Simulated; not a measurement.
# Te: what the fields show

The calculation's input:

```
crystal:
  lattice:
    - [0.0, 3.5723885779, 3.5723885779]
    - [3.5723885779, 0.0, 3.5723885779]
    - [3.5723885779, 3.5723885779, 0.0]
  atoms:
    - { symbol: Te, position: [0.125, 0.125, 0.125] }
    - { symbol: Te, position: [0.875, 0.875, 0.875] }
hamiltonian:
  xc: r2scan0
  pseudopotentials:
    kind: paw
    paw:
      Te: "pseudopotentials/Te.paw"
basis:
  ecutwfc: 500
  fft_grid_basis: typed
kpoints:
  mp_grid: { grid: [4, 4, 4], shift: [0, 0, 0] }
magnetization:
  spin_polarized: false
scf:
  occupations: { method: fermi_dirac, width: 0.1 }
output:
  write_density: true
  write_potential: true
  elf: true
  volumetric_format: npy
```

Run with:

```sh
dft run input.yaml --threads 4 --pin off --max-ram 8192MiB --backend cpu --events-out ev --progress --plain --runs-dir out
```

Below, planes, directions and counts refer to the conventional cell (a = 7.14 Å, b = 7.14 Å, c = 7.14 Å, α = 90.00°, β = 90.00°, γ = 90.00°).

Space group Fd-3m; set up as Te, diamond; a generated structure, not necessarily the stable one.

The calculation used DFT, r2SCAN0, plane waves (500 eV) with PAW, scalar-relativistic.

The density is the valence pseudo-density of a PAW calculation; it isn't the true density close to the nuclei.

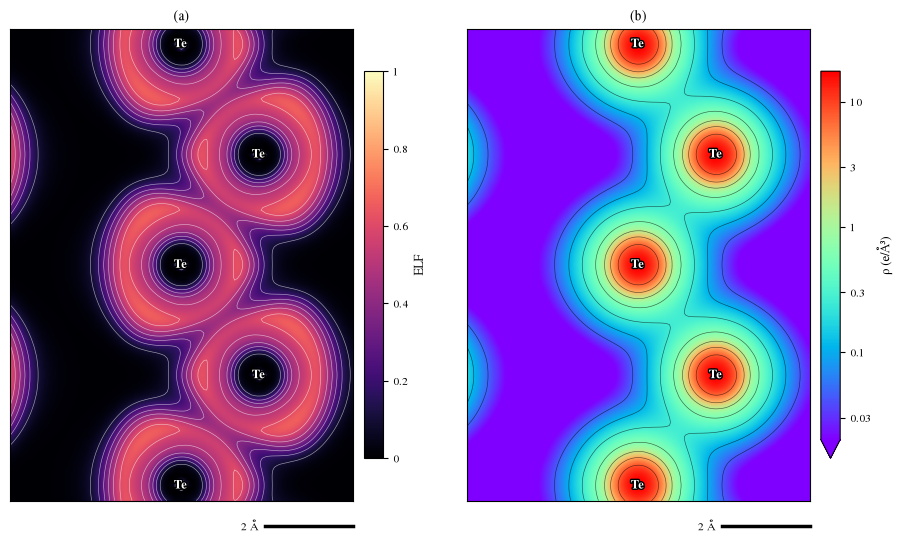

Figure 1. (a) electron localisation function; (b) valence electron density on the (110) plane of the conventional cell.

**Interpret the plot.**

The plane passes through Te nuclei. Te–Te (3.09 Å): ρ at the midpoint is about 0.27 e/Å³; the ELF is about 0.45 at the midpoint. Between the atoms the lowest density in this plane is 0.005 e/Å³.

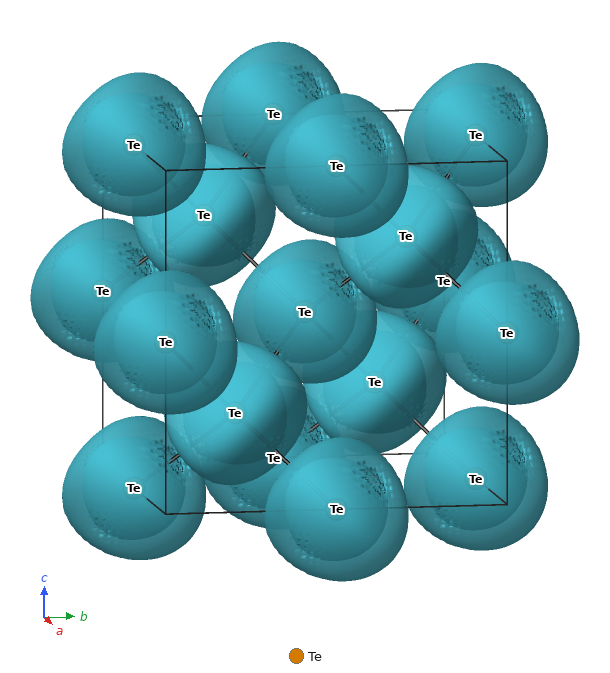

Figure 2. Isosurface of the ELF at 0.55 (cyan), seen slightly off an axis. Only the valence region is drawn (cores and ρ < 0.01 e/Å³ removed). Sticks mark near contacts.

**Where are the electrons localised?**

The surface consists of eight regions wrapped around Te (the valence shell of each), counted in one cell of 8 atoms. Regions shared between cells count once.

**Does the calculation make it a metal, or give it a gap?**

It has no gap at the Fermi level in this calculation.

Run time: the run behind this (2 atoms in its input) took 7.6 s on 4 threads of Arm Neoverse V1, with a peak memory of 1.5 GiB. The host was shared, and the program was a development build.
